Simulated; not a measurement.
# Mending a single-point calculation on TlF

System: TlF (F-43m, 2 atoms in the cell).
Method of run 1: DFT, PBEsol, plane waves, PAW.

The structure was built on a prototype by a generator. The geometry comes from this level: r2SCAN. Text and figures count atoms from 1; the logs count them from 0 in places.

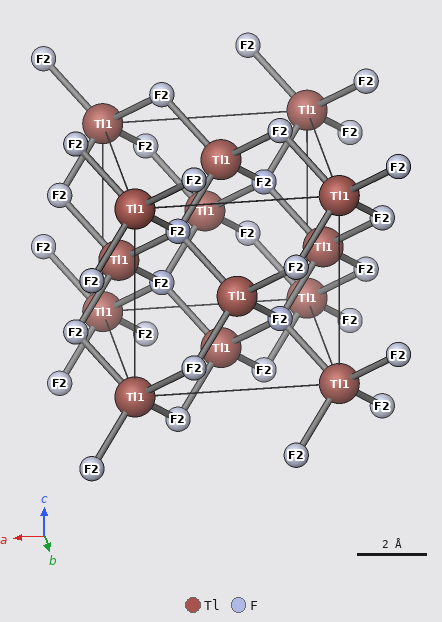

Fig. 1: The input geometry (ball-and-stick view of the cell 4 times as large as that of the calculation, set on its symmetry axes, seen at an oblique angle; neighbours outside the cell are drawn fainter; atoms are numbered from 1 in the order of the input). An atom can appear more than once, as a periodic image. Near neighbours in the periodic cell (some may lie outside the picture): Tl has 4 F at 2.61 Å; F has 4 Tl at 2.61 Å.

### Input, run 1
```yaml
crystal:
  lattice:
    - [0.0, 3.0128932141, 3.0128932141]
    - [3.0128932141, 0.0, 3.0128932141]
    - [3.0128932141, 3.0128932141, 0.0]
  atoms:
    - { symbol: Tl, position: [0.0, 0.0, 0.0] }
    - { symbol: F, position: [0.25, 0.25, 0.25] }
kpoints:
  mp_grid: { grid: [6, 6, 6] }
hamiltonian:
  xc: pbesol
scf:
  occupations: { method: fixed }
  n_extra_bands: 4
  mixing: { beta: 1.9 }
  max_iter: 56
output:
  forces: true
  stress: true
  eigenvalues: true
```

Launched with:
```bash
dft run input.yaml --threads 4 --pin off --max-ram 3686MiB --backend cpu --events-out ev --progress --plain --runs-dir out
```

Hardware: 4 threads of Arm Neoverse N1, 98 GiB of memory available, shared host.

### Output (run 1)
```
Error: invalid value for `scf.mixing.beta`: must be finite and in (0, 1]; got 1.9
```

> What should be changed in this input?

Some settings of this run were drawn to be unusual or wrong. The program refused the input: “invalid value for `scf.mixing.beta`: must be finite and in (0, 1]; got 1.9”

A run of the same system that converges differs from this input as follows (lines with − go, lines with + come):
```diff
-  mixing: { beta: 1.9 }
-  max_iter: 56
```

### Output, shortened to warnings, some set-up lines, iterations and results (run 2)
```
Basis set: ecut = 420 eV, 1067 PW (Γ), exchange–correlation on 60×60×60 points (8 copies of the dense FFT grid, shifted against one another)
Symmetry: 24 space group operations
k-points: 16 of 216 (time reversal used)
Initial density: superposition of atomic densities (neutral atoms: chi_scale 0, normalization atom), corrected by the library's trained network
[...]
SCF iter   1: F=—  HF=-12096.454569 eV  |F-HF|=—  |Δ(HF+E_count)|=         —  Δρ=1.10e-2  dr2=4.55e-2  ethr=1.77e-3  ⟨swp⟩=4.0  Hψ=993  notcnv=0  defer=24
SCF iter   2: F=—  HF=-12096.451192 eV  |F-HF|=—  |Δ(HF+E_count)|=   3.38e-3  Δρ=9.17e-3  dr2=3.34e-2  ethr=2.27e-4  ⟨swp⟩=2.0  Hψ=551  notcnv=0  defer=25
SCF iter   3: F=—  HF=-12096.442835 eV  |F-HF|=—  |Δ(HF+E_count)|=   8.36e-3  Δρ=4.84e-4  dr2=1.13e-4  ethr=1.67e-4  ⟨swp⟩=2.0  Hψ=346  notcnv=0  defer=23
SCF iter   4: F=—  HF=-12096.442978 eV  |F-HF|=—  |Δ(HF+E_count)|=   1.43e-4  Δρ=2.10e-4  dr2=1.66e-5  ethr=5.63e-7  ⟨swp⟩=2.5  Hψ=454  notcnv=0  defer=25
SCF iter   5: F=—  HF=-12096.443007 eV  |F-HF|=—  |Δ(HF+E_count)|=   2.91e-5  Δρ=4.38e-5  dr2=9.94e-7  ethr=8.32e-8  ⟨swp⟩=2.8  Hψ=402  notcnv=0  defer=19
SCF iter   6: F=-12096.443008 eV  HF=-12096.443008 eV  |F-HF|=1.80e-8  |Δ(HF+E_count)|=   5.69e-7  Δρ=4.10e-6  dr2=7.61e-9  ethr=5.00e-10  ⟨swp⟩=8.4  Hψ=1190  notcnv=0
SCF 1 converged in 6 iterations: F = -12096.443008 eV  dr2 = 7.61e-9
SCF converged after 6 iterations
Free energy (F): -12096.443008 eV
Harris-Foulkes:  -12096.443008 eV  (|F-HF|=1.80e-8)
Internal energy: -12096.443008 eV  (E = F + TS)
E sigma→0 (E₀):  -12096.443008 eV
Fermi energy:    2.963186 eV
--- Per-component energies (eV) ---
  E_band       = -93.707599
  E_kinetic    = 536.936704
  E_local      = -1839.397169  (includes V_loc(G=0)·N_el)
  E_nonlocal   = 393.715740
  E_hartree    = 696.924576
  E_xc         = -307.440229
  E_vxc        = -243.204973  (∫ρ·V_xc dr)
  E_paw        = -10208.638489  (= ΣΔE_a)
  E_vpaw       = -335.609225  (= ΣTr[D̂ρ^β])
  E_aug_tail   = 0.002045  (compensation charges beyond the density's cutoff)
  E_ewald      = -1368.626894
  E_core_change = 0.080708  (= ΣΔE_core)
  E_smearing   = -0.000000  (= −TS)
  E_closure    = 0.000000  (closes the sum)
  Σ components = -12096.443008   (vs F -12096.443008, Δ=0.00e0)
--- Forces (eV/Å), atoms counted from 1 ---
  atom   1  Tl    -0.00000000     0.00000000     0.00000000
  atom   2  F      0.00000000    -0.00000000     0.00000000
  max |Σ_I F_I| component: 4.63e-17 eV/Å
--- Stress (GPa, compression-positive) ---
       -0.320714       0.000000      -0.000000
        0.000000      -0.320714      -0.000000
        0.000000      -0.000000      -0.320714
  P = ⅓ Tr σ = -0.3207 GPa (-3.207 kbar)
```

### The two runs side by side

```csv
quantity,run 1,run 2
outcome,refused,converged
free energy per atom (eV),–,−6048.2215
gap on the mesh (eV),–,2.95
pressure (GPa),–,−0.32
volume per atom (Å³),–,27.35
largest force (eV/Å),–,0.000
SCF iterations,–,6
irreducible k-points,–,16
plane waves at Γ,–,1067
```

Notes on run 2: Spin–orbit coupling is left out, which matters for Tl.
